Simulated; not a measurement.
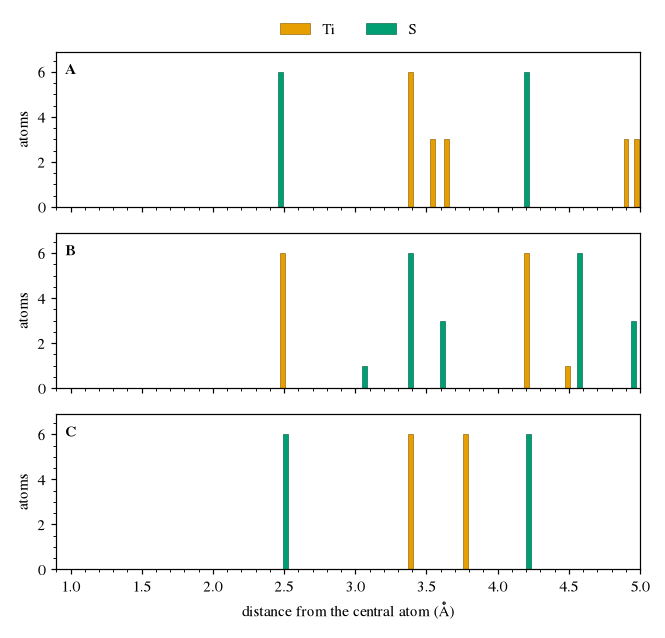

Neighbour shells computed from the structure of TiS: each bar gives the number of atoms of one element at one distance (within 0.03 Å) from a central atom. It is based on coordinates from a relaxation with DFT PBE, scalar-relativistic, plane waves, PAW; the starting structure was generated, so it need not be a known form of this composition.

```
a = 3.390 Å, b = 3.390 Å, c = 18.490 Å, α = 90.00°, β = 90.00°, γ = 120.00°
Ti1  0.0000  0.0000  0.6744
S2  0.6667  0.3333  0.7527
Ti3  0.3333  0.6667  0.8339
S4  0.0000  0.0000  0.9170
Ti5  0.6667  0.3333  0.0000
S6  0.0000  0.0000  0.0830
Ti7  0.3333  0.6667  0.1661
S8  0.6667  0.3333  0.2473
Ti9  0.0000  0.0000  0.3256
S10  0.6667  0.3333  0.4153
Ti11  0.3333  0.6667  0.5000
S12  0.6667  0.3333  0.5847
```

Which atom of the list is the centre of each panel?

Answer. panel A: Ti3 (or an equivalent site: Ti7); panel B: S4 (or an equivalent site: S6); panel C: Ti11.

Read off the nearest shells (six at most) of each panel.

Answer. Panel A: 6 S at 2.48 Å, 6 Ti at 3.39 Å, 3 Ti at 3.54 Å, 3 Ti at 3.64 Å, 6 S at 4.20 Å, 3 Ti at 4.90 Å
Panel B: 6 Ti at 2.49 Å, 1 S at 3.07 Å, 6 S at 3.39 Å, 3 S at 3.61 Å, 6 Ti at 4.21 Å, 1 Ti at 4.49 Å
Panel C: 6 S at 2.51 Å, 6 Ti at 3.39 Å, 6 Ti at 3.77 Å, 6 S at 4.22 Å

Run time: the PBE cell relaxation behind this (12 atoms in its input) took 3 min (wall time) on 2 threads of Intel Xeon Platinum 8488C (Sapphire Rapids), with a peak memory of 0.73 GiB. The command was `dft run input.yaml --threads 2 --pin off --max-ram 4096MiB --backend cpu --events-out ev --progress --plain --runs-dir out`. The host was shared, and the program was a development build.
